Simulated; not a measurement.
# Two runs on Ca

System: Ca (8 atoms in the cell).
Method of the first run: DFT, PBE, dispersion d3bj, plane waves, PAW, no spin polarisation.

The structure was made by a generator, so it may or may not be a known phase. Text and figures count atoms from 1; the logs count them from 0 in places.

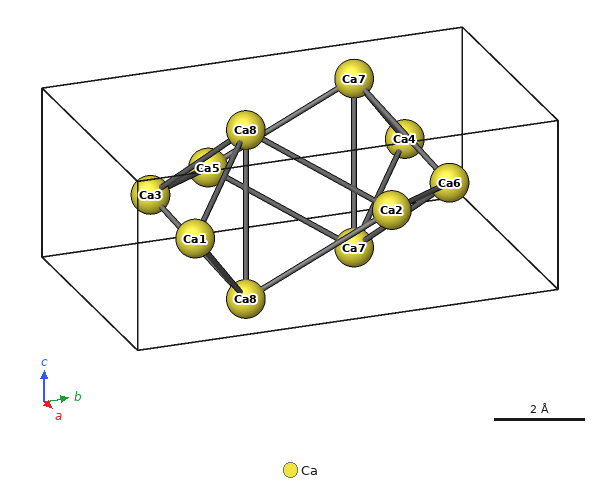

Fig. 1: The input geometry (ball-and-stick view of the cell of the calculation, seen slightly off an axis; atoms are numbered from 1 in the order of the input).

**Input file, the first run**
```yaml
crystal:
  lattice:
    - [12.2039126684, 0.0, 0.0]
    - [-6.1019563342, 10.5688983964, 0.0]
    - [0.0, 0.0, 3.8121963685]
  atoms:
    - { symbol: Ca, position: [0.8225927693, 0.1774072307, 0.5] }
    - { symbol: Ca, position: [0.8225927693, 0.6451855385, 0.5] }
    - { symbol: Ca, position: [0.3548144615, 0.1774072307, 0.5] }
    - { symbol: Ca, position: [0.1774072307, 0.8225927693, 0.5] }
    - { symbol: Ca, position: [0.1774072307, 0.3548144615, 0.5] }
    - { symbol: Ca, position: [0.6451855385, 0.8225927693, 0.5] }
    - { symbol: Ca, position: [0.3333333333, 0.6666666667, 0.0] }
    - { symbol: Ca, position: [0.6666666667, 0.3333333333, 0.0] }
basis:
  ecutwfc: 420
kpoints:
  mp_grid: { grid: [6, 6, 10] }
hamiltonian:
  xc: pbe
  dispersion: d3bj
scf:
  occupations: { method: gaussian, width: 0.1 }
output:
  forces: true
  eigenvalues: true
  stress: true
```

Command:
```bash
dft run input.yaml --threads 1 --pin off --max-ram 2560MiB --backend cpu --events-out ev --progress --plain --runs-dir out
```

Hardware: 1 thread of Arm Neoverse N1, 24 GiB of memory available, shared host.

**Output, shortened to warnings, some set-up lines, iterations and results (the first run)**
```
Basis set: ecut = 420 eV, 9607 PW (Γ), exchange–correlation on 180×180×54 points (8 copies of the dense FFT grid, shifted against one another)
Symmetry: 24 space group operations
k-points: 42 of 360
Initial density: superposition of atomic densities (neutral atoms: chi_scale 0, normalization atom), corrected by the library's trained network
[...]
SCF iter   1: F=—  HF=-14531.100775 eV  |F-HF|=—  |Δ(HF+E_count)|=         —  Δρ=1.42e-3  dr2=3.91e-2  ethr=1.77e-3  ⟨swp⟩=12.8  Hψ=10328  notcnv=0
SCF iter   2: F=—  HF=-14531.106284 eV  |F-HF|=—  |Δ(HF+E_count)|=   5.51e-3  Δρ=4.93e-4  dr2=4.64e-3  ethr=4.89e-5  ⟨swp⟩=2.8  Hψ=3045  notcnv=0
SCF iter   3: F=—  HF=-14531.106891 eV  |F-HF|=—  |Δ(HF+E_count)|=   6.07e-4  Δρ=3.15e-4  dr2=1.42e-3  ethr=5.80e-6  ⟨swp⟩=2.7  Hψ=3533  notcnv=0
SCF iter   4: F=—  HF=-14531.106676 eV  |F-HF|=—  |Δ(HF+E_count)|=   2.15e-4  Δρ=1.08e-4  dr2=9.95e-5  ethr=1.77e-6  ⟨swp⟩=2.1  Hψ=3403  notcnv=0
SCF iter   5: F=—  HF=-14531.107094 eV  |F-HF|=—  |Δ(HF+E_count)|=   4.18e-4  Δρ=3.99e-5  dr2=1.55e-5  ethr=1.24e-7  ⟨swp⟩=2.6  Hψ=3512  notcnv=0
SCF iter   6: F=—  HF=-14531.107096 eV  |F-HF|=—  |Δ(HF+E_count)|=   2.28e-6  Δρ=1.05e-5  dr2=1.12e-6  ethr=1.94e-8  ⟨swp⟩=2.2  Hψ=3406  notcnv=0
SCF iter   7: F=—  HF=-14531.107097 eV  |F-HF|=—  |Δ(HF+E_count)|=   7.86e-7  Δρ=3.90e-6  dr2=1.21e-7  ethr=1.40e-9  ⟨swp⟩=4.0  Hψ=4361  notcnv=0
SCF iter   8: F=-14531.107097 eV  HF=-14531.107097 eV  |F-HF|=4.12e-9  |Δ(HF+E_count)|=   8.22e-8  Δρ=9.78e-7  dr2=1.40e-8  ethr=1.25e-10  ⟨swp⟩=14.6  Hψ=9003  notcnv=0
SCF 1 converged in 8 iterations: F = -14531.107097 eV  dr2 = 1.40e-8
SCF converged after 8 iterations
Free energy (F): -14531.107097 eV
Harris-Foulkes:  -14531.107097 eV  (|F-HF|=4.12e-9)
Internal energy: -14531.045510 eV  (E = F + TS)
E sigma→0 (E₀):  -14531.076303 eV
Entropy (-TS):   -0.061588 eV (-7.698 meV/atom)
Fermi energy:    2.634022 eV
--- Per-component energies (eV) ---
  E_band       = -1627.881566
  E_kinetic    = 2193.869848
  E_local      = -8245.889302  (includes V_loc(G=0)·N_el)
  E_nonlocal   = 509.717401
  E_hartree    = 2887.989998
  E_xc         = -1080.307629
  E_vxc        = -1345.973346  (∫ρ·V_xc dr)
  E_paw        = -6865.621645  (= ΣΔE_a)
  E_vpaw       = -515.588643  (= ΣTr[D̂ρ^β])
  E_aug_tail   = -0.000048  (compensation charges beyond the density's cutoff)
  E_ewald      = -3929.614354
  E_disp       = -1.189778  (pairwise vdW)
  E_smearing   = -0.061588  (= −TS)
  E_closure    = -0.000000  (closes the sum)
  Σ components = -14531.107097   (vs F -14531.107097, Δ=0.00e0)
--- Forces (eV/Å), atoms counted from 1 ---
  atom   1  Ca    -0.00841226     0.00485682     0.00000000
  atom   2  Ca    -0.00000000    -0.00971364     0.00000000
  atom   3  Ca     0.00841226     0.00485682     0.00000000
  atom   4  Ca     0.00841226    -0.00485682     0.00000000
  atom   5  Ca    -0.00000000     0.00971364     0.00000000
  atom   6  Ca    -0.00841226    -0.00485682     0.00000000
  atom   7  Ca     0.00000000    -0.00000000     0.00000000
  atom   8  Ca    -0.00000000     0.00000000     0.00000000
  max |Σ_I F_I| component: 2.89e-18 eV/Å
--- Stress (GPa, compression-positive) ---
       -0.442586       0.000000       0.000000
        0.000000      -0.442586       0.000000
        0.000000       0.000000      -0.440216
  P = ⅓ Tr σ = -0.4418 GPa (-4.418 kbar)
```

The input of the second run differs as follows (lines with − go, lines with + come):
```diff
-  mp_grid: { grid: [6, 6, 10] }
+  mp_grid: { grid: [3, 3, 4] }
-  dispersion: d3bj
```

What does this change do to the results?

The total energies belong to different models, so their difference says nothing on which is more stable or more accurate. The pressure goes from −0.44 to 0.08 GPa. The number of SCF iterations is the same. The irreducible k-points go from 42 to 9. On the same kind of shared host the second run took about 0.25 times as long.

**Output, shortened to warnings, some set-up lines, iterations and results (the second run)**
```
Basis set: ecut = 420 eV, 9607 PW (Γ), exchange–correlation on 180×180×54 points (8 copies of the dense FFT grid, shifted against one another)
Symmetry: 24 space group operations
k-points: 9 of 36
Initial density: superposition of atomic densities (neutral atoms: chi_scale 0, normalization atom), corrected by the library's trained network
[...]
SCF iter   1: F=—  HF=-14529.847103 eV  |F-HF|=—  |Δ(HF+E_count)|=         —  Δρ=1.89e-3  dr2=7.62e-2  ethr=1.77e-3  ⟨swp⟩=13.2  Hψ=2228  notcnv=0
SCF iter   2: F=—  HF=-14529.843171 eV  |F-HF|=—  |Δ(HF+E_count)|=   3.93e-3  Δρ=5.23e-4  dr2=1.80e-3  ethr=9.53e-5  ⟨swp⟩=2.7  Hψ=652  notcnv=0
SCF iter   3: F=—  HF=-14529.844428 eV  |F-HF|=—  |Δ(HF+E_count)|=   1.26e-3  Δρ=1.89e-4  dr2=4.00e-4  ethr=2.25e-6  ⟨swp⟩=2.8  Hψ=778  notcnv=0
SCF iter   4: F=—  HF=-14529.844473 eV  |F-HF|=—  |Δ(HF+E_count)|=   4.49e-5  Δρ=8.06e-5  dr2=3.58e-5  ethr=4.99e-7  ⟨swp⟩=2.2  Hψ=722  notcnv=0
SCF iter   5: F=—  HF=-14529.844881 eV  |F-HF|=—  |Δ(HF+E_count)|=   4.09e-4  Δρ=3.16e-5  dr2=1.14e-5  ethr=4.48e-8  ⟨swp⟩=2.8  Hψ=748  notcnv=0
SCF iter   6: F=—  HF=-14529.844881 eV  |F-HF|=—  |Δ(HF+E_count)|=   8.97e-8  Δρ=7.17e-6  dr2=7.62e-7  ethr=1.43e-8  ⟨swp⟩=2.1  Hψ=723  notcnv=0
SCF iter   7: F=—  HF=-14529.844881 eV  |F-HF|=—  |Δ(HF+E_count)|=   2.10e-7  Δρ=2.81e-6  dr2=1.15e-7  ethr=1.25e-10  ⟨swp⟩=13.7  Hψ=2089  notcnv=0
SCF iter   8: F=-14529.844881 eV  HF=-14529.844881 eV  |F-HF|=1.24e-9  |Δ(HF+E_count)|=   1.66e-8  Δρ=8.69e-7  dr2=9.86e-9  ethr=1.25e-10  ⟨swp⟩=4.8  Hψ=1233  notcnv=0
SCF 1 converged in 8 iterations: F = -14529.844881 eV  dr2 = 9.86e-9
SCF converged after 8 iterations
Free energy (F): -14529.844881 eV
Harris-Foulkes:  -14529.844881 eV  (|F-HF|=1.24e-9)
Internal energy: -14529.784191 eV  (E = F + TS)
E sigma→0 (E₀):  -14529.814536 eV
Entropy (-TS):   -0.060691 eV (-7.586 meV/atom)
Fermi energy:    2.619840 eV
--- Per-component energies (eV) ---
  E_band       = -1626.596259
  E_kinetic    = 2194.072195
  E_local      = -8247.217146  (includes V_loc(G=0)·N_el)
  E_nonlocal   = 509.760110
  E_hartree    = 2889.239809
  E_xc         = -1080.397139
  E_vxc        = -1346.090249  (∫ρ·V_xc dr)
  E_paw        = -6865.627618  (= ΣΔE_a)
  E_vpaw       = -515.602920  (= ΣTr[D̂ρ^β])
  E_aug_tail   = -0.000048  (compensation charges beyond the density's cutoff)
  E_ewald      = -3929.614354
  E_smearing   = -0.060691  (= −TS)
  E_closure    = 0.000000  (closes the sum)
  Σ components = -14529.844881   (vs F -14529.844881, Δ=0.00e0)
--- Forces (eV/Å), atoms counted from 1 ---
  atom   1  Ca    -0.02347863     0.01355539     0.00000000
  atom   2  Ca     0.00000000    -0.02711078     0.00000000
  atom   3  Ca     0.02347863     0.01355539     0.00000000
  atom   4  Ca     0.02347863    -0.01355539     0.00000000
  atom   5  Ca     0.00000000     0.02711078     0.00000000
  atom   6  Ca    -0.02347863    -0.01355539     0.00000000
  atom   7  Ca     0.00000000    -0.00000000     0.00000000
  atom   8  Ca     0.00000000     0.00000000     0.00000000
  max |Σ_I F_I| component: 2.43e-17 eV/Å
--- Stress (GPa, compression-positive) ---
       -0.183897       0.000000       0.000000
        0.000000      -0.183897       0.000000
        0.000000       0.000000       0.605488
  P = ⅓ Tr σ = 0.0792 GPa (0.792 kbar)
```

**The two runs side by side**

| quantity | the first run | the second run |
| --- | --- | --- |
| outcome | converged | converged |
| free energy per atom (eV) | −1816.3884 | −1816.2306 |
| energy per atom, smearing taken to zero (eV) | −1816.3845 | −1816.2268 |
| gap on the mesh (eV) | 0.00 | 0.00 |
| pressure (GPa) | −0.44 | 0.08 |
| largest force (eV/Å) | 0.010 | 0.027 |
| SCF iterations | 8 | 8 |
| irreducible k-points | 42 | 9 |
| plane waves at Γ | 9607 | 9607 |
| wall time (shared host) | 1.9 min | 28 s |

For the second run: These settings are looser than, or depart from, a standard set-up, so the numbers are not reference values for this system.
